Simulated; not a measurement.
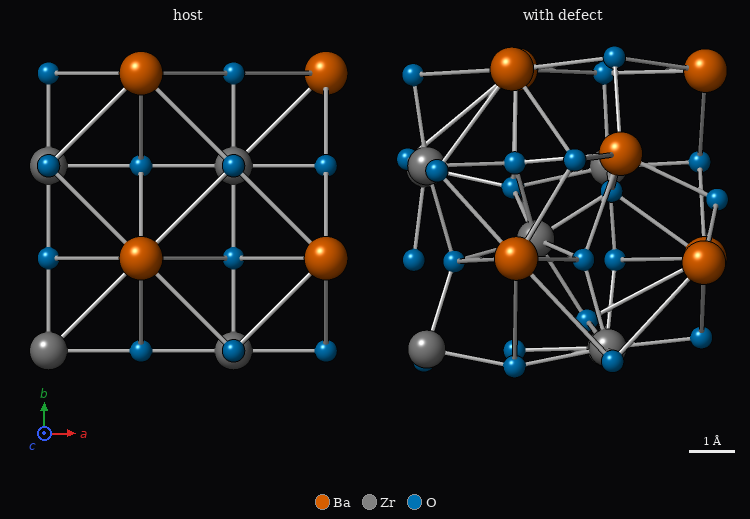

Left: perfect BaZrO₃. Right: the same region with a pair of point defects, after relaxing the atoms in a supercell of 40 sites. Style: ball-and-stick. Shown: the atoms within 5.4 Å of one point, along the c axis.

Theory: DFT, PBEsol, PAW, plane waves. Settings: plane-wave cutoff 420 eV; k-point mesh 1 × 1 × 1; mesh shifted by (0.25, 0.25, 0.25); no spin polarisation. Fermi-Dirac smearing of 0.01 eV. The axes drawn are those of the host's conventional cell.

### Which defect is it?

A zirconium atom is replaced by barium and a barium atom is replaced by zirconium, the two sites 3.6 Å apart.

The charge state of the cell is 0.

### What does the relaxation do around it?

In the host the Zr atom has 6 O at 2.09 Å; the Ba atom ends with 6 O at 2.42 to 2.55 Å. In the host the Ba atom has 12 O at 2.96 Å; the Zr atom ends with 6 O at 2.08 to 2.24 Å. Of the host's atoms, an oxygen atom moves furthest from its site, by 0.86 Å. The Ba atom itself moves about 0.47 Å from where it was put, the exact value depending on how a shift of the host is counted. The Zr atom itself moves about 0.76 Å from where it was put, the exact value depending on how a shift of the host is counted.

Limits of the set-up: the periodic images lie only 8.4 Å apart, so the values are limited by the cell's size.

Run time: the PBEsol relaxation behind this (40 atoms in its input) took 65 s on 8 threads of Intel Xeon 6975P-C. Launch command: `dft run in.yaml --threads 8 --pin off --max-ram 13300MiB --runs-dir r --events-out ev --progress --plain`. The machine was shared with other jobs. The program was a development build.
